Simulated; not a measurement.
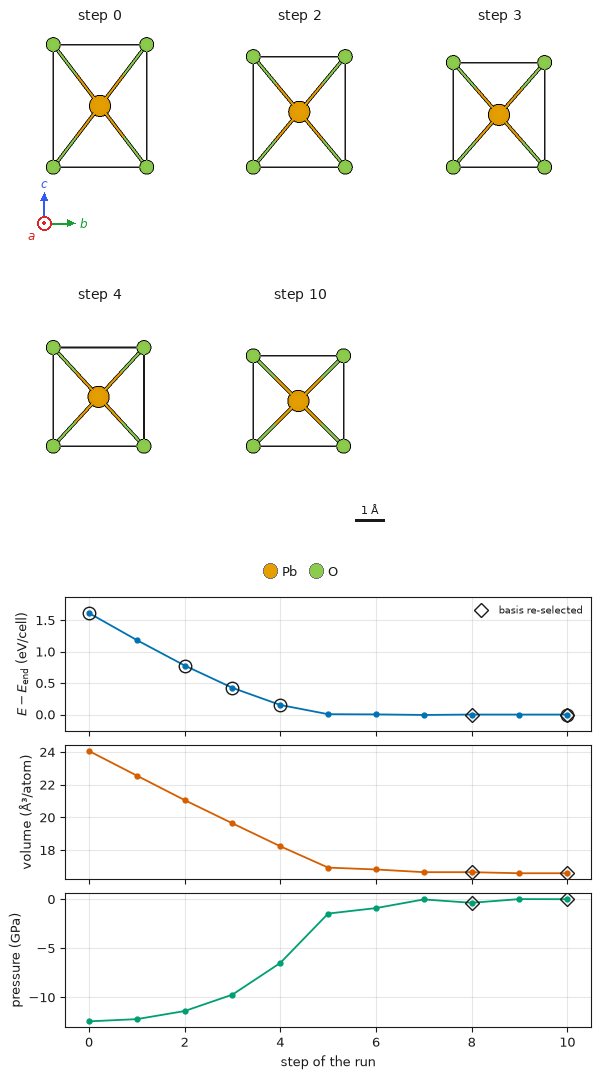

Frames of a relaxation of solid PbO (built on the CuAu (L1_0)_123 type) (coarse preliminary run), marked on the history of the run. Style: ball-and-stick. Shown: the cell of the calculation, along the a axis.

Case: CuAu (L1_0) type (P4/mmm, No. 123).

Method: DFT PBE, scalar-relativistic, plane waves, PAW. (plane-wave cutoff 420 eV; k-point mesh 6 × 6 × 4; occupations gaussian; smearing width 0.1 eV; no spin polarisation; cell and atoms relaxed; force threshold 0.04 eV/Å; at most 70 steps)

What happens along the run?

Answer. The atoms keep their places relative to the cell (all moves are under 0.005 Å). Cell: a = b 3.324 → 3.214 Å (−3.3 %), c 4.357 → 3.213 Å (−26.2 %). Volume −31.1 %. Among the contacts that change: O–Pb 3.205 → 2.783 Å. The space group (tolerance 0.01 Å) goes from P4/mmm (No. 123) to Pm-3m (No. 221). The energy falls by 1.616 eV per cell of the calculation in 8 accepted moves (10 points after the start). All forces vanish by symmetry, so only the cell relaxes. Pressure: −12.44 GPa at the start and 0.01 GPa at the end. The SCF was repeated twice at an unchanged geometry on a basis and grid sized afresh for the cell, which shifted the energy by 6.3 meV per cell of the calculation at most. Energy changes below include the shifts from bases selected anew. From step 0 to 2: volume −12.5 %, energy −0.835 eV per cell of the calculation. From step 2 to 3: volume −6.8 %, energy −0.356 eV per cell of the calculation. From step 3 to 4: volume −7.1 %, energy −0.272 eV per cell of the calculation. From step 4 to 10: volume −9.0 %, energy −0.153 eV per cell of the calculation.

The PBE cell relaxation behind this (2 atoms in its input) needed 16 s of wall time on one thread of Arm Neoverse V1, with a peak memory of 0.3 GiB. Launch command: `dft run input.yaml --threads 1 --pin off --max-ram 2560MiB --backend cpu --events-out ev --progress --plain --runs-dir out`. The host was shared with other jobs. The program was a development build.
